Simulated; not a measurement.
**Geometry relaxation of Mg32O32H (charge −1) (part 2 of 2)**

Mg32O32H (defect cell, 65 atoms in the cell, total charge −1); DFT, PBEsol, PAW, plane waves; cutoff 420 eV, 1×1×1 k-mesh, Fermi–Dirac smearing of 0.01 eV.

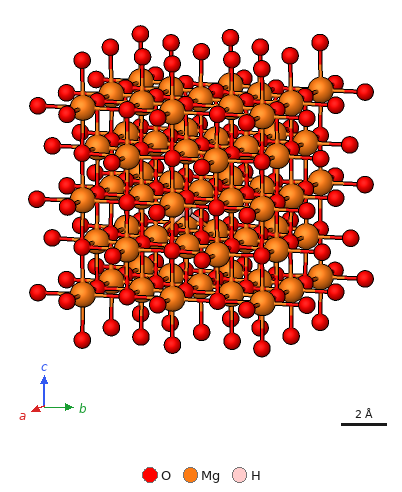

The starting structure (ball-and-stick view of the cell of the calculation, seen slightly off an axis; bonded neighbours outside the cell are drawn too).

Output, continued:
```
--- Charged-cell corrections in eV (Makov–Payne, q = -1.000 e, ε = 9.800) ---
  F (periodic)     = -79228.779732  (uncorrected; the corrections below are reported, never added to it)
  E_corr1          = +0.247306  (monopole, q²α_M/2εL)
  F Makov-Payne    = -79228.532426  (F + E_corr1; no measured alignment; for a localised charge, not one spread in a band: unchecked)
--- Band table (eV) ---
  k-point 0: bands = ["-63.9672", "-63.9647", "-63.9631", "-63.9613", "-63.9364", "-63.9328", "-63.9327", "-63.9300", "-63.9006", "-63.8996", ... 112 levels left out ..., "-30.6653", "-30.6651", "-30.6647", "-30.6627", "-30.6581", "-30.6577", "-9.0387", "-8.6532", "-8.6528", "-8.5937", "-8.3266", "-8.3261", "-8.2562", "-8.0828", "-8.0824", "-8.0806", "-8.0212", "-7.9129", "-7.9122", "-7.8988", "-7.8896", "-7.8890", "-7.8706", "-7.8118", "-7.8111", "-7.7510", "-7.7172", "-7.7167", "-7.6797",
      "-7.6758", "-7.6753", "-7.6354", "-7.6347", "-7.6332", "-7.4533", "-7.3405", "-7.3395", "-7.3348", "3.4092", "3.5900", "3.5902", "3.7604", "3.9257", "4.0699", "4.0700", "4.1266", "4.1548", "4.1552", "4.1805", "4.2467", "4.2469", "4.2727", "4.2842", "4.2844", "4.3826", "4.4144", "4.4351", "4.4353", "4.4779", "4.4782", "4.5808", "4.6111", "4.6114", "4.7941", "4.8182", "4.8184", "5.4369", "5.4455", "5.4563",
      "5.4566", "5.4945", "5.4947", "5.5363", "5.6085", "5.6087", "5.6683", "5.7713", "5.7714", "6.1918", "6.2078", "6.2082", "6.2166", "6.2638", "6.2744", "6.2746", "6.2936", "6.2937", "6.5647", "6.5649", "6.5677", "6.6294", "6.6467", "6.6473", "6.7344", "6.7610", "6.7612", "6.7876", "6.7879", "6.7964", "6.8490", "6.8494", "6.8578", "6.9654", "6.9656", "7.0123", "7.0159", "7.0553", "7.0556", "7.0605",
      "7.0926", "7.0995", "7.1015", "7.1016", "7.1530", "7.1533", "7.2141", "7.2144", "7.2696", "7.3079", "7.3081", "7.3218", "7.4578", "7.4580", "7.5022", "7.5361", "7.5363", "7.5775", "7.5961", "7.5965", "7.6590", "7.7266", "7.7271", "7.9643", "7.9646", "10.6362", "13.6613", "15.0962", "15.0966", "15.3033", "15.6526", "15.9226", "15.9231", "16.0871", "16.3244", "16.3248", "16.6709", "16.9315", "16.9320", "17.0561",
      "17.2301", "17.2306", "17.3063", "17.3830", "17.3834", "17.4045", "17.4051", "17.4734", "17.7474", "17.8052", "17.8161", "17.8167", "18.1352", "18.1359", "18.3297", "18.3789", "18.4112", "18.4115", "18.4960", "18.4966", "18.5306", "18.6268", "18.6276", "19.0851", "19.1789", "19.1793", "19.3490", "19.3500", "19.4561", "19.4924", "19.6103", "19.6391", "19.6395", "19.6695", "19.7582", "19.7587", "19.8482", "19.8487", "19.9919", "19.9931",
      "20.0223", "20.1017", "20.1347", "20.1355", "20.2916", "20.2923", "20.2949", "20.3962", "20.3972", "20.3976", "20.5421"]
--- Relaxed structure (6 steps of the walk, 6 accepted, 0 SCFs on fresh bases) ---
  F+E_penalty+E_count = -79228.77973205 eV   max|allowed force component| = 1.725e-2 eV/Å
  atoms:
    - { symbol: O, position: [0.25014425932871465, 0.9969966992550761, 0.9970153519732405] }
    - { symbol: O, position: [0.2505735489616671, 1.0003227540456714, 0.5001104452513135] }
    - { symbol: O, position: [0.2505900669722759, 0.500071557303521, 0.00029584636641509266] }
    - { symbol: O, position: [0.23252623761296903, 0.5176843861313196, 0.5176991391206633] }
    - { symbol: O, position: [0.7506072720880587, 7.414780125549264e-5, 1.000123827766534] }
    - { symbol: O, position: [0.7537281826830533, -0.0031388142128227015, 0.5006010555497288] }
    - { symbol: O, position: [0.7537797985546963, 0.5005265703452326, -0.0031316520649657415] }
    - { symbol: O, position: [0.7501986529482781, 0.5000170118596245, 0.5000462159411138] }
    - { symbol: O, position: [-0.0025229316905306105, 0.24955773383516747, 0.9970283312217963] }
    - { symbol: O, position: [1.0007999182464746, 0.25006696322159355, 0.5001219750798291] }
    - { symbol: O, position: [1.0006400476815562, 0.7501344030931064, 1.0001283778801608] }
    - { symbol: O, position: [-0.0026025917899413402, 0.7532577860188527, 0.5006329485309382] }
    - { symbol: O, position: [0.5006118575149019, 0.25009303739868605, 1.0003725398948673] }
    - { symbol: O, position: [0.5183066293895178, 0.23199987170615927, 0.5178788761910108] }
    - { symbol: O, position: [0.5011000902697157, 0.7532727793399383, 0.9968984127006443] }
    - { symbol: O, position: [0.5004756385293819, 0.7496742779187238, 0.5000691659385951] }
    - { symbol: O, position: [0.997529330001461, 0.9970046540005922, 0.24962799359341722] }
    - { symbol: O, position: [1.0006401915285001, 1.0001088960846145, 0.7501502346679775] }
    - { symbol: O, position: [0.0008004401789257441, 0.5000776182874801, 0.25007814292583996] }
    - { symbol: O, position: [0.9974524283357181, 0.5006244089624946, 0.7532523977961149] }
    - { symbol: O, position: [0.5005751153006638, 1.0003119021283584, 0.2501617042243248] }
    - { symbol: O, position: [0.5010911082579851, 0.9968522738388805, 0.7532730506487744] }
    - { symbol: O, position: [0.5182925194079411, 0.5177774556011776, 0.23202985745637592] }
    - { symbol: O, position: [0.5005132401435626, 0.500019298973143, 0.7497111960838673] }
    - { symbol: O, position: [0.23300405014761896, 0.23254588518343353, 0.2325433166084941] }
    - { symbol: O, position: [0.25064981351807814, 0.2501227596575185, 0.7497532351449453] }
    - { symbol: O, position: [0.25062590287100595, 0.7497049515457258, 0.25017695664290923] }
    - { symbol: O, position: [0.2500852125941272, 0.7532257725806313, 0.7532474055888969] }
    - { symbol: O, position: [0.7502518595247702, 0.25008071881955624, 0.25020146048605885] }
    - { symbol: O, position: [0.7538115468008977, 0.24959696013972754, 0.7532790950138413] }
    - { symbol: O, position: [0.7537937322237748, 0.7532436192818438, 0.24968705923532686] }
    - { symbol: O, position: [0.7506118228190589, 0.750027756634275, 0.7500612165235394] }
    - { symbol: Mg, position: [0.0005572513646972669, 5.639837857041005e-6, 1.000014848435449] }
    - { symbol: Mg, position: [1.0007239397231371, 0.00022036191453386473, 0.49965824173260687] }
    - { symbol: Mg, position: [1.0007329023980513, 0.49960605928649116, 1.0002400975700823] }
    - { symbol: Mg, position: [0.9981637516701433, 0.5021326800008636, 0.5021767723764661] }
    - { symbol: Mg, position: [0.5001349612904756, 0.00025695744784636057, 1.0002770476082685] }
    - { symbol: Mg, position: [0.5026031702286922, -0.002315028150850609, 0.5021863665024926] }
    - { symbol: Mg, position: [0.5026149537594904, 0.5020910389172465, 0.9977286003335037] }
    - { symbol: Mg, position: [0.49735120191606225, 0.4968245740122121, 0.49690231413294705] }
    - { symbol: Mg, position: [0.24858873343696522, 0.24805104521251997, -0.0020600603830381557] }
    - { symbol: Mg, position: [0.2540525258169324, 0.25356089421808564, 0.4967127984816137] }
    - { symbol: Mg, position: [0.25111000127694716, 0.7499561669474316, 1.000252009850178] }
    - { symbol: Mg, position: [0.24840885108151597, 0.7522322723866698, 0.5022280696106378] }
    - { symbol: Mg, position: [0.7504828447956681, 0.2505457297405577, 1.0002389240580059] }
    - { symbol: Mg, position: [0.7527860729992215, 0.2479133975546349, 0.5021985148561764] }
    - { symbol: Mg, position: [0.750667052348008, 0.7501328997979361, 4.6845639833550626e-5] }
    - { symbol: Mg, position: [0.750442849631028, 0.7499454924971805, 0.49958398256820524] }
    - { symbol: Mg, position: [0.24853173076163088, -0.0020955752028115086, 0.24814389302378762] }
    - { symbol: Mg, position: [0.25113099129841354, 0.0002201103911325476, 0.7499837684084106] }
    - { symbol: Mg, position: [0.25408060484739947, 0.4966166733117425, 0.2536183904586291] }
    - { symbol: Mg, position: [0.2484775117351469, 0.502092469593149, 0.7522445190529721] }
    - { symbol: Mg, position: [0.7505109038093838, 1.0001879453435378, 0.25057437898889845] }
    - { symbol: Mg, position: [0.7506799393325312, -7.900366399555275e-6, 0.7501578320896624] }
    - { symbol: Mg, position: [0.7527489723641814, 0.5021556770293912, 0.2479053645638122] }
    - { symbol: Mg, position: [0.7504546724318355, 0.499536362612483, 0.7499871923854791] }
    - { symbol: Mg, position: [-0.001586773011302064, 0.24804463082428443, 0.24806312334187341] }
    - { symbol: Mg, position: [0.0007638459180051727, 0.2505520321786718, 0.7499817014700436] }
    - { symbol: Mg, position: [0.0007466172740324733, 0.7499232077300726, 0.25062107196026334] }
    - { symbol: Mg, position: [0.0005079205279412833, 0.7501167540903249, 0.7502241299187095] }
    - { symbol: Mg, position: [0.4972687115969013, 0.2534835001721865, 0.2536324900744492] }
    - { symbol: Mg, position: [0.5027059848397626, 0.24786872591329842, 0.7523008536463122] }
    - { symbol: Mg, position: [0.5026418640710135, 0.7522405886965914, 0.24798387906139988] }
    - { symbol: Mg, position: [0.5001277060476195, 0.7499163189378866, 0.7500287797340951] }
    - { symbol: H, position: [0.37609774146358976, 0.3753622003426841, 0.37550407846518674] }
--- Löwdin populations: 65 sites ---
  site symbol       q [e]
     0      O      7.3824
     1      O      7.3746
     2      O      7.3745
     3      O      7.3918
     4      O      7.3800
     5      O      7.3822
     6      O      7.3822
     7      O      7.3746
     8      O      7.3824
     9      O      7.3746
    10      O      7.3800
    11      O      7.3822
    12      O      7.3746
    13      O      7.3918
    14      O      7.3822
    15      O      7.3746
    16      O      7.3824
    17      O      7.3800
    18      O      7.3745
    19      O      7.3822
    20      O      7.3745
    21      O      7.3822
    22      O      7.3918
    23      O      7.3746
    24      O      7.3930
    25      O      7.3744
    26      O      7.3743
    27      O      7.3826
    28      O      7.3744
    29      O      7.3827
    30      O      7.3826
    31      O      7.3799
    32     Mg      8.4759
    33     Mg      8.4752
    34     Mg      8.4752
    35     Mg      8.4740
    36     Mg      8.4752
    37     Mg      8.4740
    38     Mg      8.4740
    39     Mg      8.4754
    40     Mg      8.4737
    41     Mg      8.4756
    42     Mg      8.4750
    43     Mg      8.4739
    44     Mg      8.4750
    45     Mg      8.4739
    46     Mg      8.4762
    47     Mg      8.4751
    48     Mg      8.4736
    49     Mg      8.4750
    50     Mg      8.4757
    51     Mg      8.4739
    52     Mg      8.4750
    53     Mg      8.4762
    54     Mg      8.4739
    55     Mg      8.4751
    56     Mg      8.4736
    57     Mg      8.4750
    58     Mg      8.4750
    59     Mg      8.4761
    60     Mg      8.4756
    61     Mg      8.4739
    62     Mg      8.4739
    63     Mg      8.4751
    64      H      1.7033
  spilling = 0.009594 (of n_electrons = 514.000000)
```

This output came from the following input.

Input file:
```yaml
crystal:
  lattice:
    - [8.428808, 0.000000, 0.000000]
    - [0.000000, 8.428808, 0.000000]
    - [0.000000, 0.000000, 8.428808]
  atoms:
    - { symbol: O, position: [0.252085, 0.996498, 0.998329] }
    - { symbol: O, position: [0.252935, 0.999806, 0.502915] }
    - { symbol: O, position: [0.247974, 0.499849, 0.001623] }
    - { symbol: O, position: [0.250781, 0.496296, 0.495407] }
    - { symbol: O, position: [0.750228, 0.001299, 0.997519] }
    - { symbol: O, position: [0.750194, 0.002478, 0.502407] }
    - { symbol: O, position: [0.750356, 0.494085, 0.002726] }
    - { symbol: O, position: [0.754656, 0.500227, 0.501945] }
    - { symbol: O, position: [0.003487, 0.250800, 0.999142] }
    - { symbol: O, position: [0.998662, 0.249009, 0.503006] }
    - { symbol: O, position: [0.998427, 0.752586, 0.997323] }
    - { symbol: O, position: [0.002145, 0.747944, 0.497544] }
    - { symbol: O, position: [0.503791, 0.249330, 0.998941] }
    - { symbol: O, position: [0.498670, 0.247828, 0.501079] }
    - { symbol: O, position: [0.500176, 0.749976, 0.996548] }
    - { symbol: O, position: [0.497372, 0.751955, 0.498297] }
    - { symbol: O, position: [0.999295, 0.999018, 0.252147] }
    - { symbol: O, position: [0.998173, 0.999371, 0.754701] }
    - { symbol: O, position: [0.000391, 0.500601, 0.255482] }
    - { symbol: O, position: [0.999638, 0.501664, 0.750891] }
    - { symbol: O, position: [0.502862, 0.995268, 0.251929] }
    - { symbol: O, position: [0.499778, 0.999660, 0.751320] }
    - { symbol: O, position: [0.500022, 0.500692, 0.250590] }
    - { symbol: O, position: [0.499465, 0.501770, 0.748618] }
    - { symbol: O, position: [0.250740, 0.250818, 0.251579] }
    - { symbol: O, position: [0.248631, 0.245055, 0.750580] }
    - { symbol: O, position: [0.251967, 0.748563, 0.251559] }
    - { symbol: O, position: [0.257130, 0.748686, 0.749574] }
    - { symbol: O, position: [0.749820, 0.254015, 0.247224] }
    - { symbol: O, position: [0.753688, 0.246531, 0.748110] }
    - { symbol: O, position: [0.749927, 0.751549, 0.255309] }
    - { symbol: O, position: [0.751891, 0.753292, 0.748171] }
    - { symbol: Mg, position: [0.001606, 0.003588, 0.999373] }
    - { symbol: Mg, position: [0.996654, 0.001071, 0.503598] }
    - { symbol: Mg, position: [0.999158, 0.501037, 0.999633] }
    - { symbol: Mg, position: [0.997958, 0.501254, 0.503102] }
    - { symbol: Mg, position: [0.499950, 0.000877, 0.999499] }
    - { symbol: Mg, position: [0.499540, 0.003077, 0.499516] }
    - { symbol: Mg, position: [0.500654, 0.496532, 0.997537] }
    - { symbol: Mg, position: [0.500161, 0.498995, 0.499754] }
    - { symbol: Mg, position: [0.250546, 0.251416, 0.003185] }
    - { symbol: Mg, position: [0.251444, 0.253205, 0.500860] }
    - { symbol: Mg, position: [0.251396, 0.744379, 0.996310] }
    - { symbol: Mg, position: [0.249247, 0.757147, 0.497303] }
    - { symbol: Mg, position: [0.750369, 0.250573, 0.999905] }
    - { symbol: Mg, position: [0.754727, 0.251743, 0.500796] }
    - { symbol: Mg, position: [0.751943, 0.748830, 0.001188] }
    - { symbol: Mg, position: [0.749847, 0.748626, 0.501723] }
    - { symbol: Mg, position: [0.247594, 0.003578, 0.250921] }
    - { symbol: Mg, position: [0.247053, 0.000356, 0.751012] }
    - { symbol: Mg, position: [0.251164, 0.499909, 0.251856] }
    - { symbol: Mg, position: [0.251508, 0.502678, 0.746585] }
    - { symbol: Mg, position: [0.750087, 0.999517, 0.249049] }
    - { symbol: Mg, position: [0.751166, 0.004304, 0.751494] }
    - { symbol: Mg, position: [0.748109, 0.502890, 0.245541] }
    - { symbol: Mg, position: [0.747206, 0.498782, 0.751365] }
    - { symbol: Mg, position: [0.003951, 0.248619, 0.251819] }
    - { symbol: Mg, position: [0.001327, 0.251978, 0.748373] }
    - { symbol: Mg, position: [0.000731, 0.752239, 0.247419] }
    - { symbol: Mg, position: [0.001254, 0.744821, 0.751121] }
    - { symbol: Mg, position: [0.498730, 0.246509, 0.243304] }
    - { symbol: Mg, position: [0.503655, 0.248193, 0.749848] }
    - { symbol: Mg, position: [0.499994, 0.749435, 0.253721] }
    - { symbol: Mg, position: [0.505720, 0.752786, 0.748834] }
    - { symbol: H, position: [0.374189, 0.373847, 0.374387] }
  symmetry: { detect: false }
kpoints:
  mp_grid: { grid: [1, 1, 1], shift: [0.25, 0.25, 0.25] }
hamiltonian:
  xc: pbesol
total_charge: -1
scf:
  occupations: { method: fermi_dirac, width: 0.01 }
relax:
  f_tol: 0.03
  max_steps: 80
  escape_saddle: false
  adjacent_minimum: "off"
output:
  forces: true
  eigenvalues: true
  populations: true
  charged_corrections: { epsilon: 9.8 }
```

Key numbers:

| quantity | value |
| --- | --- |
| outcome | converged |
| electrons treated | 514 |
| free energy | −79228.7797 eV |
| Fermi energy | 12.149 eV |
| largest force (length of the vector) at the end | 0.025 eV/Å |
| hardware | 7 CPU threads, shared host |
| wall time | 36 s (CPU time 3.6 min) |
| peak memory | 1.5 GiB |

Remarks:

The k-point mesh may be coarse for a cell of this size, so the results may not be converged.
